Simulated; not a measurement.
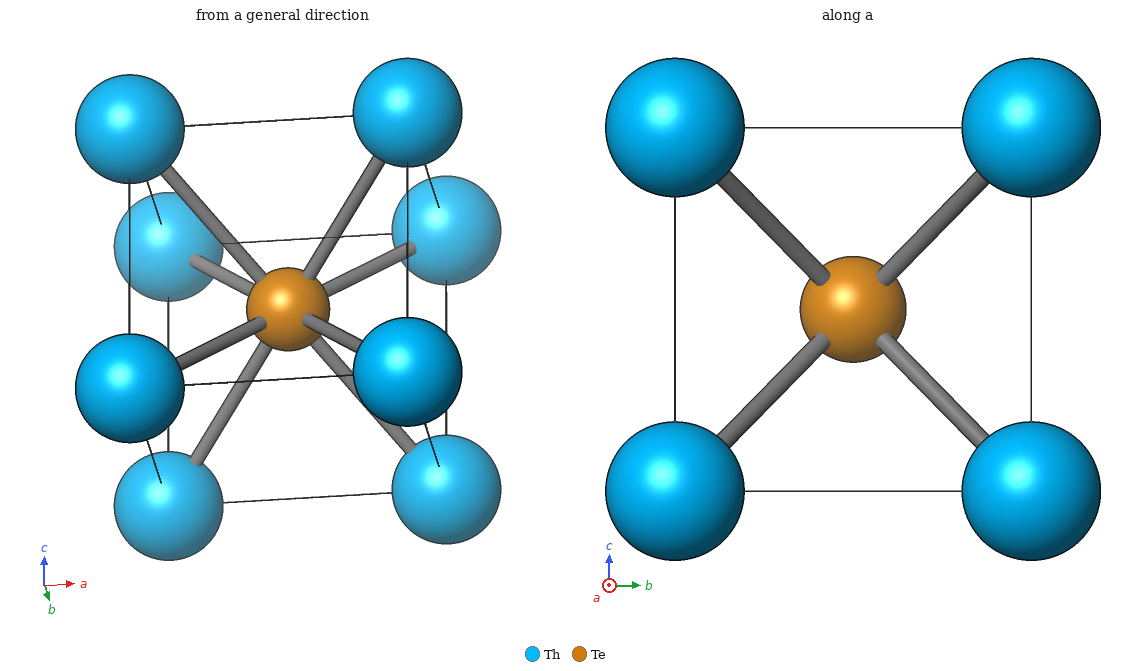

A ball-and-stick rendering, viewed from a general direction and along the a axis. One unit cell is framed, with atoms on its boundary repeated.

Cell parameters: a = 3.85 Å, b = 3.85 Å, c = 3.93 Å, α = 90.00°, β = 90.00°, γ = 90.00°.

Work out the formula from the picture.

Answer. ThTe. The cell holds 1 Th, 1 Te, counting shared atoms by their share.

How many neighbours does Te have, and of what kind?

Answer. Eight Th in a cubic arrangement at about 3.4 Å.

Describe the bonded network.

Answer. The bonds build a three-dimensional framework.

From which higher-symmetry structure does this one deviate slightly?

Answer. Strictly the space group is P4/mmm (No. 123, within 0.01 Å). It is a distorted form of a primitive cubic structure, space group Pm-3m (No. 221) within 0.25 Å: caesium chloride (CsCl, B2) type.

The structure was taken from a structure type known for this compound. The cell was then strained or its atoms displaced on purpose. The program was used for an electronic-structure calculation on it.

Time and hardware: the PBE single point with spin-orbit coupling behind this (2 atoms in its input) needed 12 s of wall time on 4 threads of Intel Xeon Platinum 8488C (Sapphire Rapids), with a peak memory of 0.92 GiB. The host was shared, so the time is rough. The program was a development build.
